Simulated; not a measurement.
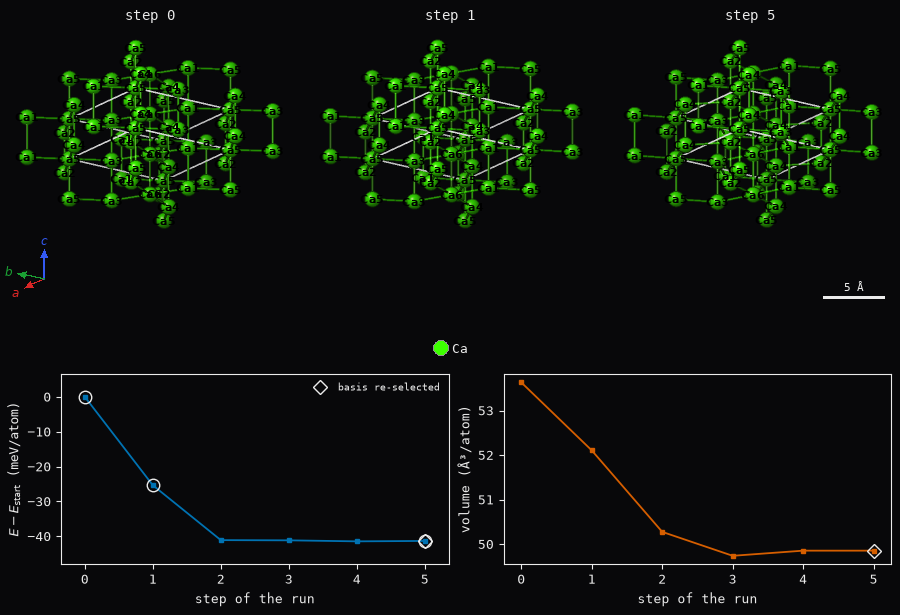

Frames of a relaxation of a crystal of Ca (a generated structure, set up in P4/mbm), marked on the history of the run. The picture is a ball-and-stick view of the cell of the calculation, seen from a free direction.

Method: DFT PBE, scalar-relativistic, plane waves, PAW.

Input file:
```yaml
crystal:
  lattice:
    - [9.57395321, 0.0, 0.0]
    - [0.0, 9.57395321, 0.0]
    - [0.0, 0.0, 3.51062019]
  atoms:
    - { symbol: Ca, position: [0.17679539, 0.32320461, 0.0] }
    - { symbol: Ca, position: [0.32320461, 0.82320461, 0.0] }
    - { symbol: Ca, position: [0.82320461, 0.67679539, 0.0] }
    - { symbol: Ca, position: [0.67679539, 0.17679539, 0.0] }
    - { symbol: Ca, position: [0.0, 0.0, 0.0] }
    - { symbol: Ca, position: [0.5, 0.5, 0.0] }
basis:
  ecutwfc: 420
kpoints:
  mp_grid: { grid: [4, 4, 10] }
hamiltonian:
  xc: pbe
scf:
  occupations: { method: gaussian, width: 0.1 }
output:
  forces: true
  stress: true
  eigenvalues: true
  write_density: true
  write_potential: true
  elf: true
  volumetric_format: npy
relax:
  adjacent_minimum: "off"
  f_tol: 0.01
  max_steps: 80
  cell: { stress_tol: 0.05 }
```

Command:
```bash
dft run input.yaml --threads 1 --pin off --max-ram 2560MiB --backend cpu --events-out ev --progress --plain --runs-dir out
```

Question: Describe the path.

Answer: The largest moves relative to the cell, 0.39 Å, are those of Ca1, Ca2, Ca3 and Ca4. Ca2 goes along [1 1 0]. The drawn cell changes as follows: a = b 9.574 → 9.172 Å (−4.2 %), c 3.511 → 3.555 Å (+1.3 %); the volume changes by −7.0 %. Near-neighbour distances that change, for instance: Ca1–Ca3 4.787 → 3.801 Å, Ca1–Ca1 3.511 → 3.555 Å, Ca1–Ca5 3.527 → 3.510 Å. Bond angles that change, for instance: Ca5–Ca2–Ca6 147.4° → 135.0°. The space group stays P4/mbm (No. 127). Over 4 accepted moves (5 points after the start) the energy falls by 41.3 meV per atom. Largest force component: 0.079 eV/Å at the start, 0.00076 eV/Å at the end. The pressure goes from −0.18 to 0.01 GPa. The SCF was repeated once at an unchanged geometry on a basis and grid sized afresh for the cell, which shifted the energy by 0.1 meV per atom at most. The run took 2.3 min on 1 thread of Arm Neoverse V1 (shared host), peak memory 0.61 GiB. Energy changes below include the shifts from bases selected anew. From step 0 to 1: Ca atoms move most (0.19 Å), volume −2.8 %, energy −25.4 meV per atom. From step 1 to 5: Ca atoms move most (0.21 Å), volume −4.3 %, energy −16.0 meV per atom.
